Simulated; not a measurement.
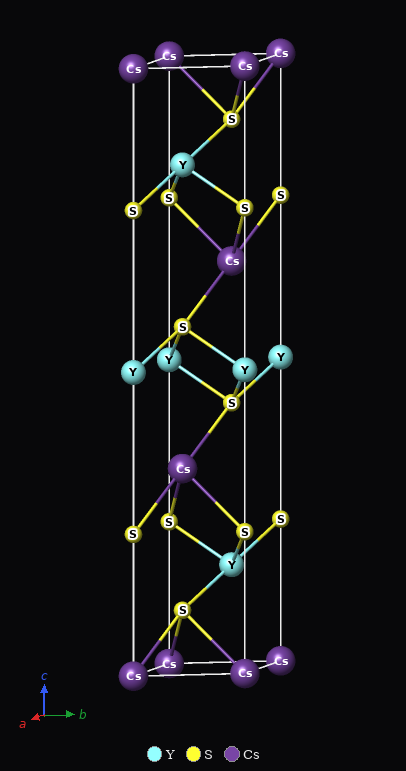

A ball-and-stick rendering, viewed slightly off an axis. The edges of the conventional unit cell are marked. Cell: a = 4.23 Å, b = 4.23 Å, c = 22.73 Å, α = 90.00°, β = 90.00°, γ = 120.00°.

Where the cell comes from: a generated cell, made by putting these elements into a known structure type (the compound may or may not exist in this form). No relaxation was applied. A calculation with the program used it as input.

What can be read from this drawing?

Chemical formula CsYS2. It belongs to space group R-3m (No. 166) and has a rhombohedral (trigonal R) lattice. In terms of structure types, this is α-NaFeO₂ type. It has 12 atoms to the cell (3 Cs, 3 Y, 6 S). About every Y there are six S in a distorted octahedral arrangement at about 2.9 Å. Each S atom is coordinated by three Y and three Cs in a distorted octahedral arrangement (about 2.9 Å to Y, 3.3 Å to Cs). Each Cs atom is coordinated by six S in a distorted octahedral arrangement at about 3.3 Å. With all bonds counted the structure is a three-dimensional framework. Leaving out the bonds to Cs, what remains is YS2 layers parallel to (001).

Theory: DFT, PAW plane waves, PBEsol. Numerical settings: E_cut = 420 eV, k-points about 0.25 Å⁻¹ apart, Methfessel-Paxton smearing of 0.017 eV, no spin polarisation.

Is the electronic structure metallic or gapped?

A semiconductor at this level, with a gap of 1.99 eV on the k-mesh.

What are the atomic charges by Bader's partition?

Cs +0.74 e; Y +1.96 e; S -1.35 e.

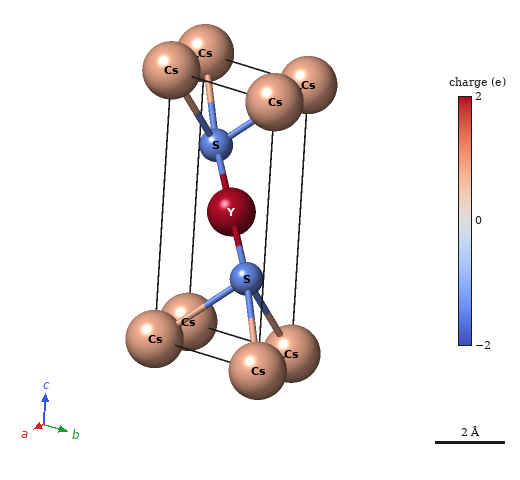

The atoms coloured by those charges. The run's cell of 4 atoms is drawn, so axes and origin can differ from the first picture.

Are forces and stress small enough to call this relaxed?

No. The largest force is 1.11 eV/Å, on S. The pressure is -3.1 GPa, so the cell would contract. The stress isn't hydrostatic: its largest component is 4.6 GPa in size.

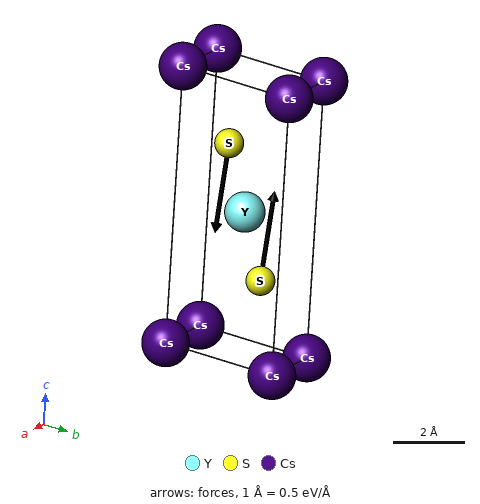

The forces as arrows. The run's cell of 4 atoms is drawn, so axes and origin can differ from the first picture.

The run behind this (4 atoms in its input) took 31 s on one thread (processor not recorded). The program was a development build.
